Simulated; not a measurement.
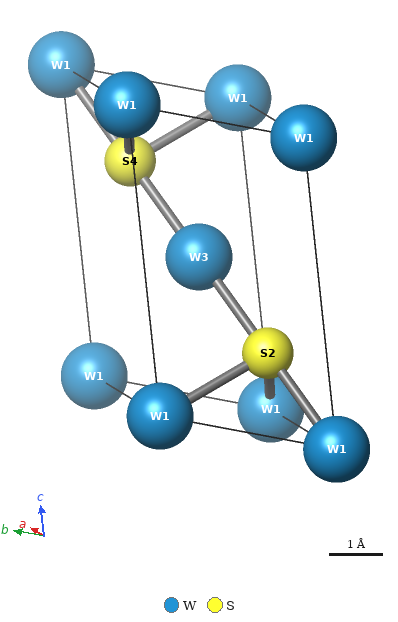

Figure 1. The structure (ball-and-stick view of the reduced cell, seen at an oblique angle; atoms are numbered from 1 in the order of the input). An atom can appear more than once, as a periodic image. Near neighbours in the periodic cell (some may lie outside the picture): W has 6 S at 2.45 Å; S has 6 W at 2.45 Å.

# WS: single-point calculation

System: WS (4 atoms in the cell).
Method: DFT PBEsol, scalar-relativistic, plane waves, PAW, spin-polarised.

The structure was built on a prototype by a generator; it need not be a known phase. It belongs to a series of runs on one base structure; here: antiferromagnetic, doubled cell, propagation vector (0, 0, 1/2). Figures and captions count atoms from 1; the log counts them from 0 in places.

### The input
```yaml
crystal:
  lattice:
    - [0.0, 2.4499136187, 2.4499136187]
    - [2.4499136187, 0.0, 2.4499136187]
    - [4.8998272375, 4.8998272375, 0.0]
  atoms:
    - { symbol: W, position: [0.0, 1.0, 1.0], spin: 1.0 }
    - { symbol: S, position: [0.5, 0.5, 0.25] }
    - { symbol: W, position: [0.0, 1.0, 0.5], spin: -1.0 }
    - { symbol: S, position: [0.5, 0.5, 0.75] }
basis:
  ecutwfc: 420
kpoints:
  mp_grid: { grid: [14, 14, 7] }
hamiltonian:
  xc: pbesol
scf:
  occupations: { method: gaussian, width: 0.1 }
  lower_state_search: "off"
output:
  forces: true
  stress: true
  eigenvalues: true
  populations: true
magnetization:
  spin_polarized: true
```

Command:
```bash
dft run input.yaml --threads 1 --pin off --max-ram 2560MiB --backend cpu --events-out ev --progress --plain --runs-dir out
```

### Log
```
Engine: dft, x86_64-unknown-linux-gnu
Pseudopotentials: kind: paw
Pseudopotential: W, paw, valence charge 14, recommended cutoff 420 eV (normal), W.paw
Pseudopotential: S, paw, valence charge 6, recommended cutoff 420 eV (normal), S.paw
Functional definition: PBEsol
  exchange = pbesol_x
  correlation = pbesol_c
Crystal: 4 atoms, lattice volume = 58.818 Å³
Basis set: ecut = 420 eV, 1141 PW (Γ), exchange–correlation on 48×48×96 points (8 copies of the dense FFT grid, shifted against one another)
Bands: 26, of which v1, the nominal top of the filled ones, is band 20 counted from 1 (19 counted from 0)
Symmetry: 12 space group operations
Space group: R-3m (ITA 166), of the structure as read, at distance tolerance 3.9e-5 Å
Magnetic group: BNS 166.102 (UNI 1332), of the structure as read, at distance tolerance 3.9e-5 Å
k-points: 144 of 1372
Non-local potential: W, projectors of the file, l = 0: 3, l = 1: 2, l = 2: 2, l = 3: 1
Non-local potential: S, projectors of the file, l = 0: 2, l = 1: 2, l = 2: 2
PAW form: soft (Blöchl's): semilocal exchange-correlation on the pseudo side does not see the compensation charge
PAW frozen core: W, regenerated for the run's functional, and the local potential with it (the file was generated under x = pbe(κ = 0.804, μ = 0.2195149727645171), c = pbe(β = 0.06672455060314922))
PAW frozen core: S, regenerated for the run's functional, and the local potential with it (the file was generated under x = pbe(κ = 0.804, μ = 0.2195149727645171), c = pbe(β = 0.06672455060314922))
PAW one-centre angular grid: W, 590 points (default); XC on 64 Gauss nodes
PAW one-centre angular grid: S, 110 points (default); XC on 64 Gauss nodes
Initial density: superposition of atomic densities (chi_scale 0.1, normalization cell)
Starting moments: Σ|m| = 2 μB on 2 of 4 sites
Starting magnetic order: antiferromagnet; a translation exchanges its spin sublattices: spin-degenerate at every k-point
Initial wavefunctions: pseudopotential atomic-orbital guess
Functional: x = pbesol(κ = 0.804, μ = 0.12345679012345678), c = pbesol(β = 0.046)
iter 1 solved again at ethr=1.29e-3 eV; its pass at ethr=3.10e-3 eV (dr2=5.16e-1 eV) is discarded
SCF iter   1: F=—  HF=-22280.408965 eV  |F-HF|=—  |Δ(HF+E_count)|=         —  Δρ=3.19e-2 (↑3.19e-2 ↓3.19e-2)  dr2=5.17e-1  dr2_m=4.35e-1  M=0.000 μB ∫|m|=0.726 μB  β_m=0.30  ethr=1.29e-3  ⟨swp⟩=1.0  Hψ=22325  notcnv=0
preconditioner: auto → Kerker (q_TF=auto, 2.558 Å⁻¹)  [metal: Δε(μ)=0.006 eV  Ē_g=8.323 eV  σ=0.100 eV  W_gap=0.04  n_scr=16 (ndim 8)  ℏωp=23.7 eV  f_vac=0.000  D(μ)=4.06/eV (n_scr^D=36)]
spin=Collinear: Kerker preconditioning applied to the charge; magnetization (m = ρ↑ − ρ↓) channel mixes plain (no charge-response kernel on spin).
SCF iter   2: F=—  HF=-22280.388328 eV  |F-HF|=—  |Δ(HF+E_count)|=   2.06e-2  Δρ=2.34e-2 (↑2.34e-2 ↓2.34e-2)  dr2=2.03e-1  dr2_m=2.39e-1  M=0.000 μB ∫|m|=0.638 μB  β_m=0.30  ethr=1.29e-3  ⟨swp⟩=2.0  Hψ=4466  notcnv=0
SCF iter   3: F=—  HF=-22280.386968 eV  |F-HF|=—  |Δ(HF+E_count)|=   1.36e-3  Δρ=1.60e-2 (↑1.60e-2 ↓1.60e-2)  dr2=1.92e-2  dr2_m=1.30e-1  M=0.000 μB ∫|m|=0.575 μB  β_m=0.30  ethr=5.07e-4  ⟨swp⟩=2.0  Hψ=5940  notcnv=0  defer=1
SCF iter   4: F=—  HF=-22280.406236 eV  |F-HF|=—  |Δ(HF+E_count)|=   1.93e-2  Δρ=1.19e-2 (↑1.19e-2 ↓1.19e-2)  dr2=8.71e-4  dr2_m=7.66e-2  M=0.000 μB ∫|m|=0.496 μB  β_m=0.30  ethr=4.80e-5  ⟨swp⟩=1.6  Hψ=5951  notcnv=0  defer=2
SCF iter   5: F=—  HF=-22280.418529 eV  |F-HF|=—  |Δ(HF+E_count)|=   1.23e-2  Δρ=9.24e-3 (↑9.24e-3 ↓9.24e-3)  dr2=3.13e-4  dr2_m=4.59e-2  M=0.000 μB ∫|m|=0.431 μB  β_m=0.30  ethr=2.18e-6  ⟨swp⟩=2.2  Hψ=5149  notcnv=0  defer=2
SCF iter   6: F=—  HF=-22280.426718 eV  |F-HF|=—  |Δ(HF+E_count)|=   8.19e-3  Δρ=7.23e-3 (↑7.23e-3 ↓7.23e-3)  dr2=1.20e-5  dr2_m=2.82e-2  M=0.000 μB ∫|m|=0.375 μB  β_m=0.30  ethr=7.82e-7  ⟨swp⟩=2.0  Hψ=5539  notcnv=0  defer=2
SCF iter   7: F=—  HF=-22280.432119 eV  |F-HF|=—  |Δ(HF+E_count)|=   5.40e-3  Δρ=5.73e-3 (↑5.73e-3 ↓5.73e-3)  dr2=5.47e-6  dr2_m=1.77e-2  M=0.000 μB ∫|m|=0.326 μB  β_m=0.30  ethr=3.00e-8  ⟨swp⟩=3.1  Hψ=7785  notcnv=0  defer=2
SCF iter   8: F=—  HF=-22280.435835 eV  |F-HF|=—  |Δ(HF+E_count)|=   3.72e-3  Δρ=4.59e-3 (↑4.59e-3 ↓4.59e-3)  dr2=7.50e-7  dr2_m=1.14e-2  M=0.000 μB ∫|m|=0.284 μB  β_m=0.30  ethr=1.37e-8  ⟨swp⟩=3.0  Hψ=8014  notcnv=0  defer=2
Mixer restart at iter 8: flushing history
spin-set hold released at iteration 8 (site moments contracting): the magnetisation degrees of freedom join the quasi-Newton model from the next iteration; the mixer history was flushed
SCF iter   9: F=—  HF=-22280.438451 eV  |F-HF|=—  |Δ(HF+E_count)|=   2.62e-3  Δρ=3.73e-3 (↑3.73e-3 ↓3.73e-3)  dr2=6.13e-7  dr2_m=7.50e-3  M=0.000 μB ∫|m|=0.247 μB  β_m=0.53  ethr=1.88e-9  ⟨swp⟩=3.3  Hψ=8516  notcnv=0  defer=2
SCF iter  10: F=—  HF=-22280.444564 eV  |F-HF|=—  |Δ(HF+E_count)|=   6.11e-3  Δρ=1.13e-3 (↑1.13e-3 ↓1.13e-3)  dr2=2.22e-7  dr2_m=6.84e-4  M=0.000 μB ∫|m|=0.105 μB  β_m=0.82  ethr=1.53e-9  ⟨swp⟩=4.5  Hψ=11872  notcnv=0  defer=6
SCF iter  11: F=—  HF=-22280.445774 eV  |F-HF|=—  |Δ(HF+E_count)|=   1.21e-3  Δρ=1.95e-4 (↑1.95e-4 ↓1.95e-4)  dr2=2.42e-7  dr2_m=2.05e-5  M=0.000 μB ∫|m|=0.020 μB  β_m=0.91  ethr=5.54e-10  ⟨swp⟩=4.3  Hψ=11488  notcnv=0  defer=33
SCF iter  12: F=—  HF=-22280.445823 eV  |F-HF|=—  |Δ(HF+E_count)|=   4.97e-5  Δρ=1.36e-5 (↑1.36e-5 ↓1.36e-5)  dr2=6.15e-8  dr2_m=9.09e-8  M=0.000 μB ∫|m|=0.001 μB  β_m=0.96  ethr=5.54e-10  ⟨swp⟩=3.6  Hψ=9663  notcnv=0  defer=45
iter 13 did not close the SCF: its close was put off for a magnetic moment that had not settled (scf_convergence_deferred on its scf_iter line)
SCF iter  13: F=-22280.445823 eV  HF=-22280.445823 eV  |F-HF|=2.30e-9  |Δ(HF+E_count)|=   1.29e-7  Δρ=4.28e-6 (↑4.28e-6 ↓4.28e-6)  dr2=1.31e-8  dr2_m=7.95e-9  M=0.000 μB ∫|m|=0.000 μB  β_m=0.98  ethr=1.54e-10  ⟨swp⟩=5.6  Hψ=15886  notcnv=0
iter 14 did not close the SCF: its close was put off for a magnetic moment that had not settled (scf_convergence_deferred on its scf_iter line)
SCF iter  14: F=-22280.445823 eV  HF=-22280.445823 eV  |F-HF|=5.53e-10  |Δ(HF+E_count)|=   1.02e-8  Δρ=9.09e-7 (↑9.09e-7 ↓9.09e-7)  dr2=2.29e-11  dr2_m=4.41e-10  M=0.000 μB ∫|m|=0.000 μB  β_m=0.99  ethr=3.27e-11  ⟨swp⟩=1.9  Hψ=11240  notcnv=0
SCF iter  15: F=-22280.445823 eV  HF=-22280.445823 eV  |F-HF|=2.91e-11  |Δ(HF+E_count)|=  8.73e-10  Δρ=1.99e-7 (↑1.99e-7 ↓1.99e-7)  dr2=1.31e-13  dr2_m=2.12e-11  M=0.000 μB ∫|m|=0.000 μB  ethr=1.00e-12  ⟨swp⟩=1.0  Hψ=10549  notcnv=0
WARN: the starting moments were not kept: the SCF closed with an absolute magnetisation of 7.8e-6 μB, where they sum to 2 μB in size (2 sites). That is at most 0.1 of that sum. Measured as dr2_m measures the in/out step, that magnetisation stands 8.7e-12 eV from none, at or under the dr2_threshold of 1.0e-7 eV: it is no larger than a step whose dr2_m would equal this threshold. The system may hold no moment; this SCF shows only that its start led to no more than that. To try another start: raise the starting moments (crystal.atoms[].spin, magnetization.per_species, magnetization.initial_magnetization, or on a non-collinear deck that types none of these the spinor_matrix: blocks that start its atoms; where the total moment is fixed, keep their sum and leave initial_magnetization as it is; typed ones take the place of any that the run laid by itself, positive ones on a crystal's lanthanoids without a Hubbard term where scf.initial_density.shell_occupations: [] is typed) or, if the notice of its spin-set hold's release reads "site moments contracting" or "site moments show no strong build", lengthen the hold (scf.mixing.spin_hold: { on: { confirm: 4 } }). Each may lead to a state that holds a moment. A second SCF, from the converged charge density, with the starting moments and any scf.initial_density.shell_occupations laid on it anew, would have followed, and was not run: the deck does not ask for one (magnetization.retry_lost_moments is false, the default). To let it run, set magnetization.retry_lost_moments: true and run the deck again, where that key's refused combinations let it; where memory then withholds it, that run's warning says so.
SCF 1 converged in 15 iterations: F = -22280.445823 eV  dr2 = 1.31e-13
  greatest PAW one-centre occupation: 1.000 electrons in one spin orbital (limit 2), on the W atom at site 2 (counted from 0), in its partial waves of l = 0
```

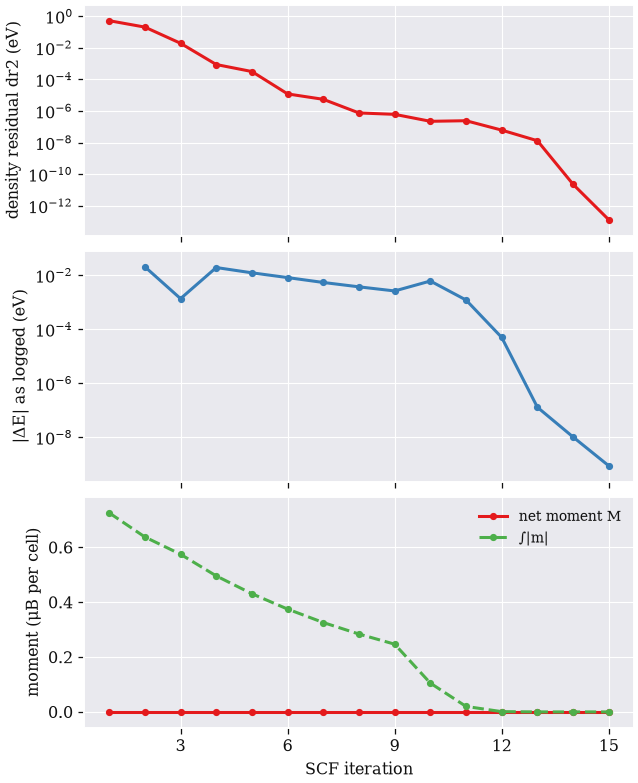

Figure 2. Convergence of the self-consistent field: density residual dr2, size of the energy change and magnetic moment against the SCF iteration. The residual falls almost steadily, with no more than small rises. The net moment stays at 0.0 μB per cell, and ∫|m| falls to zero.

```
SCF converged after 15 iterations
Magnetization: 0.0000 μB (20.0000 up, 20.0000 down)
Absolute magnetization: 0.0000 μB (∫|ρ↑−ρ↓|, with the PAW one-centre terms)
Spin contamination: 0.0000 ħ² per cell (⟨S²⟩ above its minimum at these occupations)
Per-site moments (μB) at R_I (Å): [(3.8753090746181267e-7, 1.0105893677206252), (-3.5175517065798353e-23, 1.0105893677206252), (-3.8753090746181267e-7, 1.0105893677206252), (-6.941343954534386e-25, 1.0105893677206252)]
Free energy (F): -22280.445823 eV
Harris-Foulkes:  -22280.445823 eV  (|F-HF|=2.91e-11)
Internal energy: -22280.421607 eV  (E = F + TS)
E sigma→0 (E₀):  -22280.433715 eV
Entropy (-TS):   -0.024216 eV (-6.054 meV/atom)
Fermi energy:    18.573736 eV
--- Per-component energies (eV) ---
  E_band       = -181.607218
  E_kinetic    = 1131.328366
  E_local      = -1637.002661  (includes V_loc(G=0)·N_el)
  E_nonlocal   = 66.744891
  E_hartree    = 590.737400
  E_xc         = -725.969710
  E_vxc        = -656.711309  (∫ρ·V_xc dr)
  E_paw        = -18042.831336  (= ΣΔE_a)
  E_vpaw       = -267.441189  (= ΣTr[D̂ρ^β])
  E_aug_tail   = -0.000120  (compensation charges beyond the density's cutoff)
  E_ewald      = -3663.995920
  E_core_change = 0.567483  (= ΣΔE_core)
  E_smearing   = -0.024216  (= −TS)
  E_closure    = 0.000000  (closes the sum)
  Σ components = -22280.445823   (vs F -22280.445823, Δ=0.00e0)
--- Forces (eV/Å), atoms counted from 1 ---
  atom   1  W      0.00000000     0.00000000     0.00000000
  atom   2  S     -0.00000000    -0.00000000     0.00000000
  atom   3  W      0.00000000     0.00000000     0.00000000
  atom   4  S      0.00000000     0.00000000    -0.00000000
  max |Σ_I F_I| component: 2.21e-29 eV/Å
--- Stress (GPa, compression-positive) ---
       -0.038060      -0.000000       0.000000
       -0.000000      -0.038060       0.000000
        0.000000       0.000000      -0.038060
  P = ⅓ Tr σ = -0.0381 GPa (-0.381 kbar)
--- Band table (eV; the first three rows and the last of 288) ---
  k-point 0 ↑: bands = ["-56.1013", "-56.0936", "-20.5594", "-20.3762", "-20.3762", "-20.3525", "-20.3525", "-20.3525", "1.1552", "3.6309", "8.6032", "11.4912", "11.4912", "15.1602", "15.1602", "15.1602", "15.7101", "15.7101", "15.7101", "16.2898", "16.2898", "18.7890", "18.7890", "19.3141", "20.4062", "20.9288"]
  k-point 1 ↑: bands = ["-56.1009", "-56.0940", "-20.5494", "-20.3750", "-20.3750", "-20.3630", "-20.3537", "-20.3537", "1.2441", "3.4396", "8.8899", "11.5789", "11.5789", "14.3566", "14.4920", "14.4920", "15.8694", "15.8694", "16.1796", "17.0278", "17.0278", "18.5354", "18.5354", "18.6992", "21.2203", "21.3179"]
  k-point 2 ↑: bands = ["-56.0998", "-56.0950", "-20.5212", "-20.3922", "-20.3717", "-20.3717", "-20.3570", "-20.3570", "1.5036", "2.9765", "9.6414", "11.8409", "11.8409", "13.1430", "13.6228", "13.6228", "16.1735", "16.1735", "16.5900", "17.9404", "17.9404", "17.9443", "18.2694", "18.2694", "22.2755", "22.4181"]
  k-point 143 ↓: bands = ["-56.0918", "-56.0917", "-20.4991", "-20.4935", "-20.4718", "-20.4615", "-20.4067", "-20.3980", "3.2864", "3.3162", "10.0356", "10.1983", "11.4493", "11.5123", "11.8329", "11.8936", "17.3563", "17.6515", "17.7607", "18.2783", "19.2045", "19.2872", "19.5591", "19.8427", "21.2058", "21.8249"]
--- Löwdin populations: 4 sites ---
  site symbol       q [e]    m [muB]
     0      W     13.8225     0.0000
     1      S      5.9347     0.0000
     2      W     13.8225    -0.0000
     3      S      5.9347     0.0000
  spilling = 0.012142 (of n_electrons = 40.000000)
```

### File populations.tsv
```
# site	symbol	l	j	q_up	q_dn
# orbitals = lowdin
# n_electrons = 40.000000
# spilling = 0.012142
0	W	0_5S	-	0.989915	0.989915
0	W	0_6S	-	0.286088	0.286088
0	W	1_5P	-	2.995735	2.995735
0	W	2_5D	-	2.639496	2.639496
1	S	0_3S	-	0.795962	0.795962
1	S	1_3P	-	2.171382	2.171382
2	W	0_5S	-	0.989915	0.989915
2	W	0_6S	-	0.286088	0.286088
2	W	1_5P	-	2.995735	2.995735
2	W	2_5D	-	2.639496	2.639496
3	S	0_3S	-	0.795962	0.795962
3	S	1_3P	-	2.171382	2.171382
```

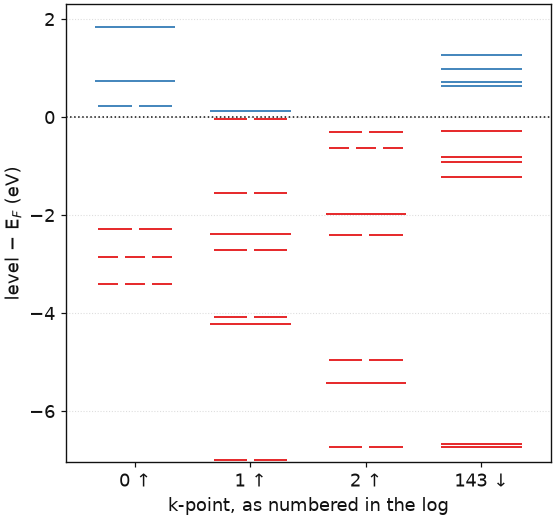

Figure 3. Kohn–Sham levels near the Fermi level (dotted) at the few k-points that the log prints; levels within 0.02 eV of each other stand side by side. The system is metallic on the full mesh.

### Key numbers

```csv
quantity,value
outcome,converged
space group (tolerance 0.01 Å),Fm-3m (225)
electrons treated,40
free energy,−22280.4458 eV
Fermi energy,18.574 eV
gap on the k-point mesh,none (metallic)
net moment of the cell,0.00 μB
integrated absolute moment,0.00 μB
pressure,−0.04 GPa
largest force (length of the vector),under 0.001 eV/Å
hardware,"1 thread of Intel Xeon @ 2.50GHz (Skylake/Cascade Lake), 192 GiB of memory available, shared host"
wall time,33 s
peak memory,0.58 GiB
```

The program warns: starting moments were lost or changed. Spin–orbit coupling is left out, which matters for W.
